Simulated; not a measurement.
## Sc$_{3}$AlN: a changed input and its effect

System: Sc$_{3}$AlN (Pm-3m, 5 atoms in the cell).
Method of run 1: DFT PBE, scalar-relativistic, plane waves, PAW, no spin polarisation.

Text and figures count atoms from 1; the logs count them from 0 in places.

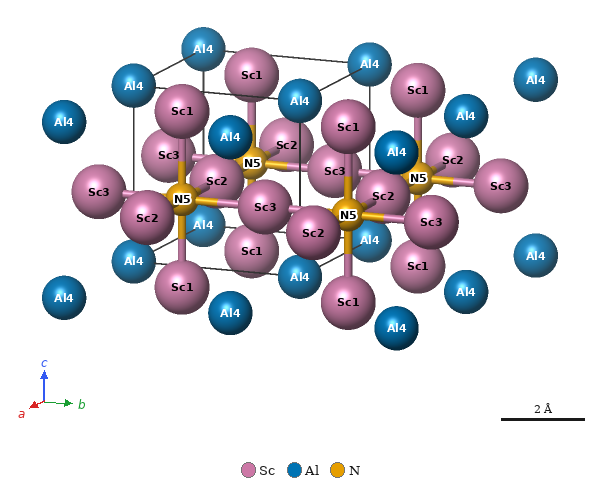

Figure 1. The structure as given in the input (ball-and-stick view of the cell of the calculation, repeated 2 × 2 × 1, seen slightly off an axis; atoms are numbered from 1 in the order of the input).

Input file, run 1:
```yaml
crystal:
  lattice:
    - [4.3448393361, 0.0, 0.0]
    - [0.0, 4.3448393361, 0.0]
    - [0.0, 0.0, 4.3448393361]
  atoms:
    - { symbol: Sc, position: [0.5, 0.5, 0.0] }
    - { symbol: Sc, position: [0.0, 0.5, 0.5] }
    - { symbol: Sc, position: [0.5, 0.0, 0.5] }
    - { symbol: Al, position: [0.0, 0.0, 0.0] }
    - { symbol: "N", position: [0.5, 0.5, 0.5] }
basis:
  ecutwfc: 420
kpoints:
  mp_grid: { grid: [4, 4, 4] }
hamiltonian:
  xc: pbe
scf:
  occupations: { method: gaussian, width: 0.1 }
output:
  forces: true
  stress: true
  eigenvalues: true
```

Command:
```bash
dft run input.yaml --threads 2 --pin off --max-ram 7168MiB --backend cpu --events-out ev --progress --plain --runs-dir out
```

Hardware: 2 threads of Arm Neoverse V2, 128 GiB of memory available, shared host.

Output, shortened to warnings, some set-up lines, iterations and results (run 1):
```
Basis set: ecut = 420 eV, 1575 PW (Γ), exchange–correlation on 60×60×60 points (8 copies of the dense FFT grid, shifted against one another)
Symmetry: 48 space group operations
k-points: 10 of 64
Initial density: superposition of atomic densities (neutral atoms: chi_scale 0, normalization atom), corrected by the library's trained network
[...]
SCF iter   1: F=—  HF=-7334.272289 eV  |F-HF|=—  |Δ(HF+E_count)|=         —  Δρ=1.96e-3  dr2=7.96e-3  ethr=1.77e-3  ⟨swp⟩=5.1  Hψ=1110  notcnv=0
SCF iter   2: F=—  HF=-7334.270873 eV  |F-HF|=—  |Δ(HF+E_count)|=   1.42e-3  Δρ=1.12e-3  dr2=2.71e-3  ethr=1.94e-5  ⟨swp⟩=1.0  Hψ=340  notcnv=0
SCF iter   3: F=—  HF=-7334.270333 eV  |F-HF|=—  |Δ(HF+E_count)|=   5.40e-4  Δρ=4.96e-4  dr2=3.94e-4  ethr=6.61e-6  ⟨swp⟩=2.0  Hψ=322  notcnv=0
SCF iter   4: F=—  HF=-7334.270243 eV  |F-HF|=—  |Δ(HF+E_count)|=   8.99e-5  Δρ=1.69e-4  dr2=1.97e-5  ethr=9.61e-7  ⟨swp⟩=2.0  Hψ=319  notcnv=0
SCF iter   5: F=—  HF=-7334.269956 eV  |F-HF|=—  |Δ(HF+E_count)|=   2.87e-4  Δρ=4.11e-5  dr2=7.41e-7  ethr=4.81e-8  ⟨swp⟩=2.1  Hψ=429  notcnv=0
SCF iter   6: F=-7334.269956 eV  HF=-7334.269956 eV  |F-HF|=3.86e-9  |Δ(HF+E_count)|=   4.13e-7  Δρ=6.28e-6  dr2=2.08e-8  ethr=2.44e-10  ⟨swp⟩=6.2  Hψ=1010  notcnv=0
SCF 1 converged in 6 iterations: F = -7334.269956 eV  dr2 = 2.08e-8
SCF converged after 6 iterations
Free energy (F): -7334.269956 eV
Harris-Foulkes:  -7334.269956 eV  (|F-HF|=3.86e-9)
Internal energy: -7334.251163 eV  (E = F + TS)
E sigma→0 (E₀):  -7334.260560 eV
Entropy (-TS):   -0.018793 eV (-3.759 meV/atom)
Fermi energy:    11.113041 eV
--- Per-component energies (eV) ---
  E_band       = -416.676889
  E_kinetic    = 946.581228
  E_local      = -2912.675563  (includes V_loc(G=0)·N_el)
  E_nonlocal   = 303.433806
  E_hartree    = 1058.240072
  E_xc         = -417.535641
  E_vxc        = -499.222491  (∫ρ·V_xc dr)
  E_paw        = -3461.469699  (= ΣΔE_a)
  E_vpaw       = -371.276437  (= ΣTr[D̂ρ^β])
  E_aug_tail   = 0.000126  (compensation charges beyond the density's cutoff)
  E_ewald      = -2850.825491
  E_smearing   = -0.018793  (= −TS)
  E_closure    = 0.000000  (closes the sum)
  Σ components = -7334.269956   (vs F -7334.269956, Δ=0.00e0)
--- Forces (eV/Å), atoms counted from 1 ---
  atom   1  Sc     0.00000000     0.00000000     0.00000000
  atom   2  Sc     0.00000000     0.00000000     0.00000000
  atom   3  Sc    -0.00000000    -0.00000000     0.00000000
  atom   4  Al    -0.00000000     0.00000000     0.00000000
  atom   5  N      0.00000000    -0.00000000     0.00000000
  max |Σ_I F_I| component: 8.19e-29 eV/Å
--- Stress (GPa, compression-positive) ---
        5.807795      -0.000000      -0.000000
       -0.000000       5.807795       0.000000
        0.000000       0.000000       5.807795
  P = ⅓ Tr σ = 5.8078 GPa (58.078 kbar)
```

The input of run 2 differs as follows (lines with − go, lines with + come):
```diff
-    - [4.3448393361, 0.0, 0.0]
-    - [0.0, 4.3448393361, 0.0]
-    - [0.0, 0.0, 4.3448393361]
+    - [4.4152353613, 0.0, 0.0]
+    - [0.0, 4.4152353613, 0.0]
+    - [0.0, 0.0, 4.4152353613]
-  mp_grid: { grid: [4, 4, 4] }
+  mp_grid: { grid: [12, 12, 12] }
+  mixing: { algorithm: msr1, beta: 0.05, ndim: 4 }
```

How does run 2 compare with run 1?

With the same functional and potentials, run 2 lies 15.0 meV per atom lower (other lines of the input change too). The pressure goes from 5.81 to −0.01 GPa. The volume per atom goes from 16.40 to 17.21 Å³. The SCF takes 7 iterations against 6. The irreducible k-points go from 10 to 84. The plane waves at Γ go from 1575 to 1743.

Output, shortened to warnings, some set-up lines, iterations and results (run 2):
```
Basis set: ecut = 420 eV, 1743 PW (Γ), exchange–correlation on 60×60×60 points (8 copies of the dense FFT grid, shifted against one another)
Symmetry: 48 space group operations
k-points: 84 of 1728
Initial density: superposition of atomic densities (neutral atoms: chi_scale 0, normalization atom), corrected by the library's trained network
[...]
SCF iter   1: F=—  HF=-7334.347177 eV  |F-HF|=—  |Δ(HF+E_count)|=         —  Δρ=1.76e-3  dr2=6.21e-3  ethr=1.77e-3  ⟨swp⟩=4.9  Hψ=9537  notcnv=0
SCF iter   2: F=—  HF=-7334.346436 eV  |F-HF|=—  |Δ(HF+E_count)|=   7.41e-4  Δρ=1.66e-3  dr2=5.65e-3  ethr=1.52e-5  ⟨swp⟩=1.0  Hψ=2858  notcnv=0
SCF iter   3: F=—  HF=-7334.345592 eV  |F-HF|=—  |Δ(HF+E_count)|=   8.44e-4  Δρ=7.93e-4  dr2=6.61e-4  ethr=1.38e-5  ⟨swp⟩=2.0  Hψ=2772  notcnv=0
SCF iter   4: F=—  HF=-7334.345477 eV  |F-HF|=—  |Δ(HF+E_count)|=   1.15e-4  Δρ=4.25e-4  dr2=1.78e-4  ethr=1.61e-6  ⟨swp⟩=2.0  Hψ=2576  notcnv=0
SCF iter   5: F=—  HF=-7334.345440 eV  |F-HF|=—  |Δ(HF+E_count)|=   3.75e-5  Δρ=1.65e-4  dr2=2.50e-5  ethr=4.33e-7  ⟨swp⟩=2.0  Hψ=2705  notcnv=0
SCF iter   6: F=—  HF=-7334.345082 eV  |F-HF|=—  |Δ(HF+E_count)|=   3.58e-4  Δρ=3.63e-5  dr2=1.24e-6  ethr=6.10e-8  ⟨swp⟩=2.0  Hψ=3268  notcnv=0
SCF iter   7: F=-7334.345082 eV  HF=-7334.345082 eV  |F-HF|=3.26e-8  |Δ(HF+E_count)|=   1.26e-8  Δρ=8.38e-6  dr2=6.88e-8  ethr=2.44e-10  ⟨swp⟩=4.3  Hψ=7753  notcnv=0
SCF 1 converged in 7 iterations: F = -7334.345082 eV  dr2 = 6.88e-8
SCF converged after 7 iterations
Free energy (F): -7334.345082 eV
Harris-Foulkes:  -7334.345082 eV  (|F-HF|=3.26e-8)
Internal energy: -7334.332478 eV  (E = F + TS)
E sigma→0 (E₀):  -7334.338780 eV
Entropy (-TS):   -0.012603 eV (-2.521 meV/atom)
Fermi energy:    10.557676 eV
--- Per-component energies (eV) ---
  E_band       = -443.223768
  E_kinetic    = 941.337702
  E_local      = -2972.600850  (includes V_loc(G=0)·N_el)
  E_nonlocal   = 302.473751
  E_hartree    = 1076.479253
  E_xc         = -415.856566
  E_vxc        = -496.955126  (∫ρ·V_xc dr)
  E_paw        = -3460.793637  (= ΣΔE_a)
  E_vpaw       = -370.439765  (= ΣTr[D̂ρ^β])
  E_aug_tail   = 0.000113  (compensation charges beyond the density's cutoff)
  E_ewald      = -2805.372244
  E_smearing   = -0.012603  (= −TS)
  E_closure    = 0.000000  (closes the sum)
  Σ components = -7334.345082   (vs F -7334.345082, Δ=0.00e0)
--- Forces (eV/Å), atoms counted from 1 ---
  atom   1  Sc     0.00000000    -0.00000000     0.00000000
  atom   2  Sc     0.00000000     0.00000000     0.00000000
  atom   3  Sc     0.00000000    -0.00000000     0.00000000
  atom   4  Al    -0.00000000    -0.00000000     0.00000000
  atom   5  N      0.00000000    -0.00000000    -0.00000000
  max |Σ_I F_I| component: 1.18e-28 eV/Å
--- Stress (GPa, compression-positive) ---
       -0.007485       0.000000      -0.000000
        0.000000      -0.007485       0.000000
        0.000000       0.000000      -0.007485
  P = ⅓ Tr σ = -0.0075 GPa (-0.075 kbar)
```

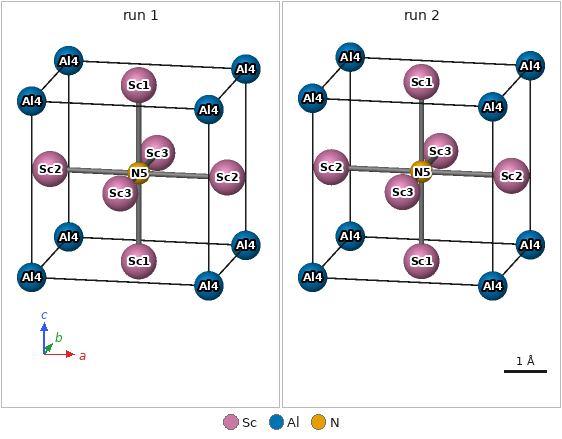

Figure 2. The two input geometries at one scale (ball-and-stick view of the cell of the calculation, seen slightly off an axis). The atoms keep their places relative to the cell (all moves are under 0.005 Å). Cell: a = b = c 4.345 → 4.415 Å (+1.6 %). Volume +4.9 %. Among the contacts that change: Sc1–N5 2.172 → 2.208 Å.

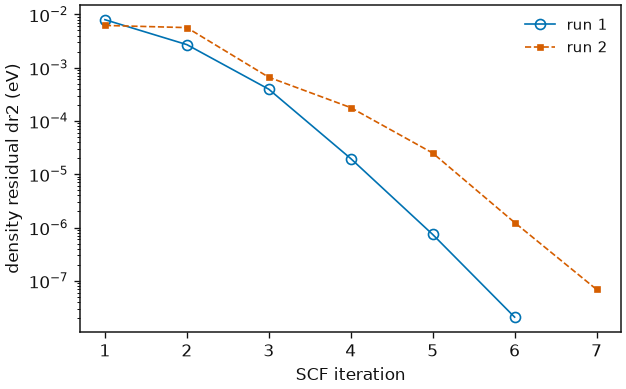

Figure 3. Convergence of the two runs: density residual dr2 against the SCF iteration. Run 1 takes 6 iterations in all, and run 2 takes 7.

The two runs side by side:

```csv
quantity,run 1,run 2
outcome,converged,converged
free energy per atom (eV),−1466.8540,−1466.8690
"energy per atom, smearing taken to zero (eV)",−1466.8521,−1466.8678
gap on the mesh (eV),0.00,0.00
pressure (GPa),5.81,−0.01
volume per atom (Å³),16.40,17.21
largest force (eV/Å),0.000,0.000
SCF iterations,6,7
irreducible k-points,10,84
plane waves at Γ,1575,1743
wall time (shared host),0.88 s,6.5 s
```

For both runs: The cell holds an odd number of electrons but the run has no spin polarisation. For run 1: The cell is under a pressure of 5.8 GPa at this level, so it is not at its volume of zero pressure.
